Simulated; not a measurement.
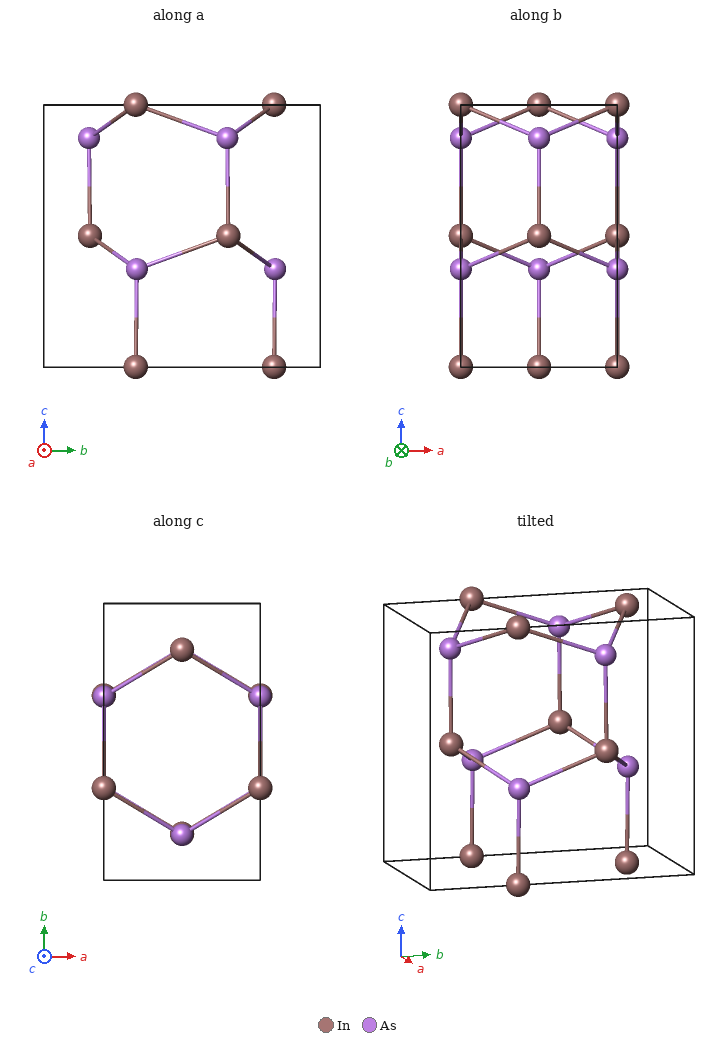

Ball-and-stick representation of a periodic structure, projected along the a axis, along the b axis, along the c axis and slightly off an axis. Lines trace the edges of the conventional unit cell.

Lattice parameters: a = 4.2237 Å, b = 7.4687 Å, c = 7.0792 Å, α = 90.000°, β = 90.000°, γ = 90.000°.

From the views, write a CIF with its space group and independent sites, with free fractional coordinates to two decimals.

```cif
data_structure
_symmetry_space_group_name_H-M 'C m c 21'
_symmetry_Int_Tables_number 36
_cell_length_a 4.2237
_cell_length_b 7.4687
_cell_length_c 7.0792
_cell_angle_alpha 90.000
_cell_angle_beta 90.000
_cell_angle_gamma 90.000
_cell_volume 223.31
loop_
_atom_site_label
_atom_site_type_symbol
_atom_site_symmetry_multiplicity
_atom_site_Wyckoff_symbol
_atom_site_fract_x
_atom_site_fract_y
_atom_site_fract_z
_atom_site_occupancy
In1 In 4 a 0.00 0.33 0.00 1
As1 As 4 a 0.00 0.34 0.37 1
```

The structure comes from a structure type filled with these elements by a generator (whether the compound takes this form wasn't checked). The cell was then strained or its atoms displaced on purpose. It went into a calculation with the program.

Run time: the r2SCAN single point behind this (4 atoms in its input) took 30 s (wall time) on 4 threads (processor not recorded). Command: `dft run input.yaml --threads 4 --pin off --max-ram 3686MiB --backend cpu --events-out ev --progress --plain --runs-dir out`. The program was a development build.
